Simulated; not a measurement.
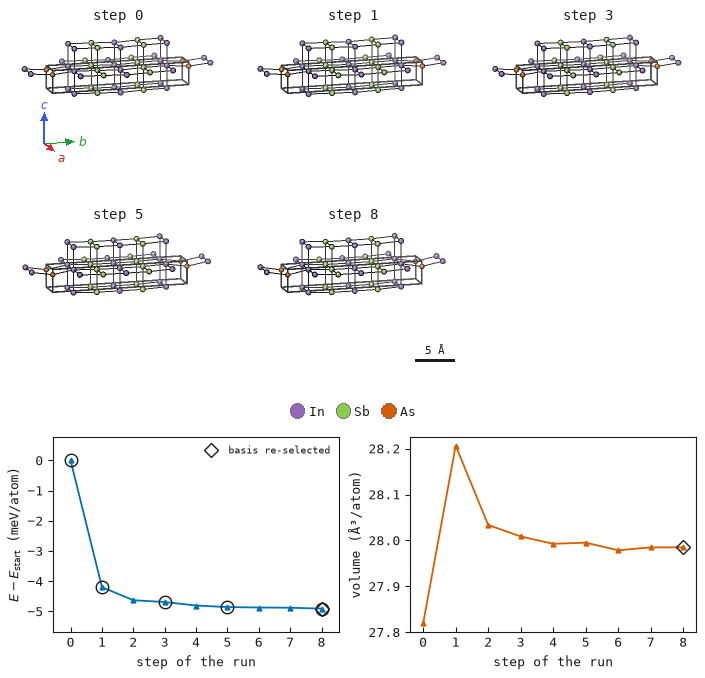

Frames of a relaxation of a crystal of In3Sb2As (a generated structure, set up in Pmm2), marked on the history of the run. Style: ball-and-stick. Shown: the cell of the calculation, slightly off an axis.

Theory: DFT PBE, scalar-relativistic, plane waves, PAW. Set-up: plane-wave cutoff 420 eV; k-point mesh 12 × 2 × 12; occupations gaussian; smearing width 0.1 eV; no spin polarisation; cell and atoms relaxed; force threshold 0.01 eV/Å; at most 80 steps.

Question: Describe the path.

Answer: The energy falls by 4.9 meV per atom in 7 accepted moves (8 points after the start). The largest force component goes from 0.19 to 0.00058 eV/Å. The pressure goes from 0.40 to 0.00 GPa. At 1 point the geometry stayed and the basis and grid were re-selected for the new cell (energy shift of less than 0.05 meV per atom at most each time). The largest move relative to the cell is that of the As atom, 0.18 Å along −c. By element the largest moves are As 0.18 Å, In 0.11 Å, Sb 0.04 Å. The drawn cell changes as follows: a 3.014 → 3.037 Å (+0.8 %), b 18.395 → 18.157 Å (−1.3 %), c 3.011 → 3.045 Å (+1.1 %); the volume changes by +0.6 %. Among the contacts that change: As–In 2.955 → 2.875 Å, Sb–Sb 3.011 → 3.045 Å, In–In 3.011 → 3.045 Å, In–Sb 3.131 → 3.151 Å. Bond angles that change, for instance: In–As–In 169.5° → 158.4°, Sb–In–As 173.5° → 165.8°, In–In–As 84.7° → 79.2°. The space group stays Pmm2 (No. 25). The run took 28 min on 1 thread of Intel(R) Xeon(R) Processor @ 2.50GHz (Skylake/Cascade Lake), with other jobs on the host, peak memory 0.87 GiB. Energy changes below include the shifts from bases selected anew. From step 0 to 1: In atoms move most (0.08 Å), volume +1.4 %, energy −4.2 meV per atom. From step 1 to 3: In and As atoms move most (0.04 Å), volume −0.7 %, energy −0.5 meV per atom. From step 3 to 5: the As atom moves most (0.11 Å), energy −0.2 meV per atom. From step 5 to 8: the As atom moves most (0.04 Å), energy −0.1 meV per atom.
